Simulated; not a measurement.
Run report: ZnPt, geometry relaxation

ZnPt (2 atoms in the cell), set up with DFT, PBE, all-electron LAPW, Dirac equation with spin-orbit coupling.

It belongs to a series of runs on one base structure; here: spin-orbit coupling on, cell and atoms relaxed.

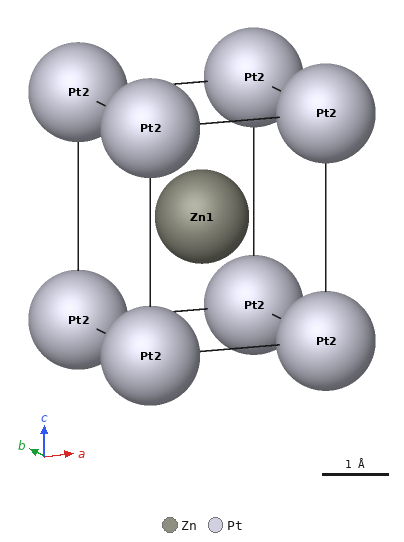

The starting structure (spheres-only view of the cell of the calculation, seen slightly off an axis; atoms are numbered from 1 in the order of the input).

Outcome:

- outcome: refused by the program
- space group (tolerance 0.01 Å): P4/mmm (123)
- hardware: 1 thread of Intel Xeon (Granite Rapids), 16 GiB of memory available, shared host

Diagnosis:

The program refused the input: “memory limit exceeded: the `scf loop` phase needs 2.28 GiB against the run's memory maximum of 2.00 GiB; largest carriers: full-potential states 1.07 GiB, wavefunctions 0.45 GiB, full-potential basis 0.36 GiB, unmodelled-tail allowance 0.28 GiB, full-potential band sums 0.08 GiB …”

Input file:
```yaml
crystal:
  lattice:
    - [2.8771146096, 0.0, 0.0]
    - [0.0, 2.8771146096, 0.0]
    - [0.0, 0.0, 3.5259684137]
  atoms:
    - { symbol: Zn, position: [0.5, 0.5, 0.5] }
    - { symbol: Pt, position: [0.0, 0.0, 0.0] }
kpoints:
  mp_grid: { grid: [14, 14, 12] }
scf:
  occupations: { method: fermi_dirac, width: 0.05 }
hamiltonian:
  xc: pbe
  pseudopotentials: { kind: all_electron, lapw: { basis_error: 0.0005 } }
output:
  forces: true
  stress: true
  eigenvalues: true
relax:
  f_tol: 0.005
  max_steps: 10
  cell: {}
magnetization:
  noncollinear: true
  spin_orbit: true
```

Command:
```bash
dft run input.yaml --threads 1 --pin off --max-ram 2048MiB --backend cpu --events-out ev --progress --plain --runs-dir out
```

What the program printed:
```
The last accepted step is kept in [file] (removed where the run ends without a failure and the disk answers)
LAPW: plane waves up to 9.126 Å⁻¹, error target 5.0e-4 eV per atom; Dirac's equation on spinors; Zn in spheres of 1.276 Å, 20 of its electrons in bands; Pt in spheres of 1.336 Å, 42 of its electrons in bands (how accurate: hamiltonian.pseudopotentials.lapw.basis_error, Limitations)
Engine: dft, x86_64-unknown-linux-gnu
Pseudopotentials: kind: all_electron
Pseudopotential: Zn, LAPW, valence charge 20, lapw/all_electron/dirac/gaussian/Zn, Dirac's equation, gaussian nucleus
Pseudopotential: Pt, LAPW, valence charge 42, lapw/all_electron/dirac/gaussian/Pt, Dirac's equation, gaussian nucleus
Functional definition: PBE
  parameter kappa = 0.804
  parameter beta = 0.06672455060314922
  exchange = pbe_x(kappa = kappa, mu = beta*pi^2/3)
  correlation = pbe_c(beta = beta)
non-collinear run that drives no moment, with spin-orbit: no starting moment large enough to seed its density (crystal.atoms[].spin), no starting occupations that ask for one, no magnetisation constraint and no magnetic field, so the semilocal B_xc is pinned to zero
Error: memory limit exceeded: the `scf loop` phase needs 2.28 GiB against the run's memory maximum of 2.00 GiB; largest carriers: full-potential states 1.07 GiB, wavefunctions 0.45 GiB, full-potential basis 0.36 GiB, unmodelled-tail allowance 0.28 GiB, full-potential band sums 0.08 GiB; a smaller basis.ecutwfc or, where none is typed, a larger hamiltonian.pseudopotentials.lapw.basis_error lowers the `full-potential` rows, and so do fewer k-points and bands; a later phase of this entry needs more than this one; wavefunction blocks cannot be spilled: the run varies the cell
with nothing else changed it takes a maximum of at least 2.29 GiB, with nothing to spare, and 2.52 GiB leaves up to a tenth: --max-ram 2.52GiB where that set the maximum, else more of the term that did, and with no share typed, where 2.52 GiB is over 0.88 of the host's memory or its container's limit, a share of 0.88 or more that holds the maximum too (--max-ram-frac F), where one does; The budget is ten elevenths of this run's memory maximum, which was set by `override`, `--max-ram`. Only more of that lifts it, as far as the next of its terms, where there is one: `probe`, the memory found free on the host or within its container's limit (plus what this process already holds); `hard-limit-fraction`, `--max-ram-frac`'s share of the host's memory or its container's limit, at most the whole. Or run on fewer --threads (every phase holds memory for each worker), or reduce the deck (k-points, bands, cutoff, basis.xc_grid; a resume cannot: its deck is fixed); --dry-run prints the memory plan (there is none under scf.eigensolver.kind: dense, nor of a phonons: deck that is refused for the q-mesh of its integrals; under relax.cell it leaves out what runs after the relaxation; the manual's page Python interface lists what else it leaves out, under The engine at run.memory_plan())
```

Cost: the run behind this (2 atoms in its input) lasted 0.87 s of wall time on one thread of Intel Xeon 6975P-C (Granite Rapids). The machine was shared, and the program was a development build.
